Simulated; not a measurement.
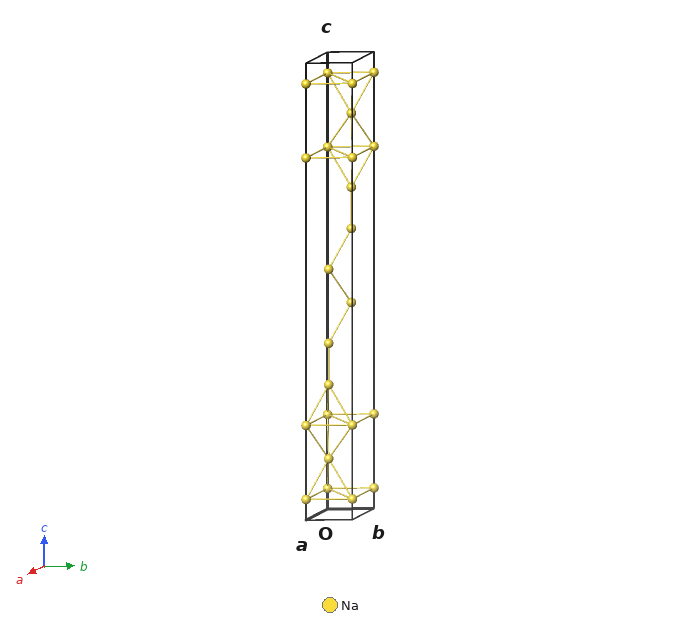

Crystal: Na, the geometry relaxed with DFT PBE, scalar-relativistic, plane waves, PAW; the starting structure was generated, so it need not be a known form of this composition. One unit cell is drawn above. All values are computed from the atomic coordinates in the standard setting (tolerance 0.002 Å).

```
Na
1.0
     3.70368    0.00000    0.00000
    -1.85184    3.20748    0.00000
     0.00000    0.00000   37.84394
Na
12
Direct
  0.33333 0.66667 0.71193
  0.00000 0.00000 0.95474
  0.33333 0.66667 0.87388
  0.00000 0.00000 0.79278
  0.00000 0.00000 0.04526
  0.66667 0.33333 0.28807
  0.00000 0.00000 0.20722
  0.66667 0.33333 0.12612
  0.66667 0.33333 0.37860
  0.33333 0.66667 0.62140
  0.66667 0.33333 0.54055
  0.33333 0.66667 0.45945
```

### What is its point group?

-3m (D3d), order 12, trigonal system: one threefold axis, three twofold axes, three mirror planes, an inversion centre.

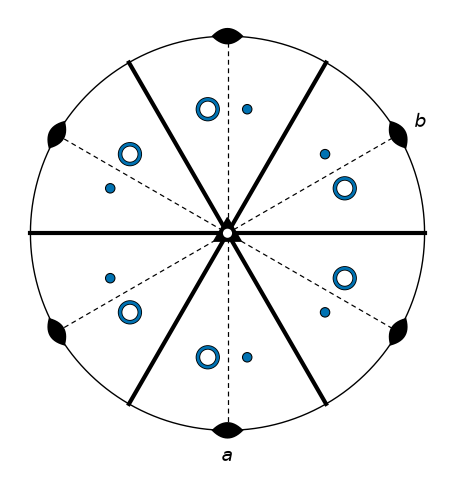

Stereographic projection: filled dots lie in the upper hemisphere, open rings in the lower; heavy lines are mirror planes (a heavy rim: a mirror in the plane of the page); lens, triangle, square and hexagon are 2-, 3-, 4- and 6-fold axes, a lens in an open square is −4, a triangle in an open hexagon −6; thin dashed diameters join the ends of axes that lie in the page; a small open circle marks inversion. The poles are one general form. The c axis points at the viewer.

### What does this class allow?

Class -3m is centrosymmetric, so neither piezoelectric nor pyroelectric; it is not chiral. Its Laue class is -3m.

The PBE cell relaxation behind this (4 atoms in its input) needed 9.4 min (wall time) on one thread (processor not recorded). The program was a development build.
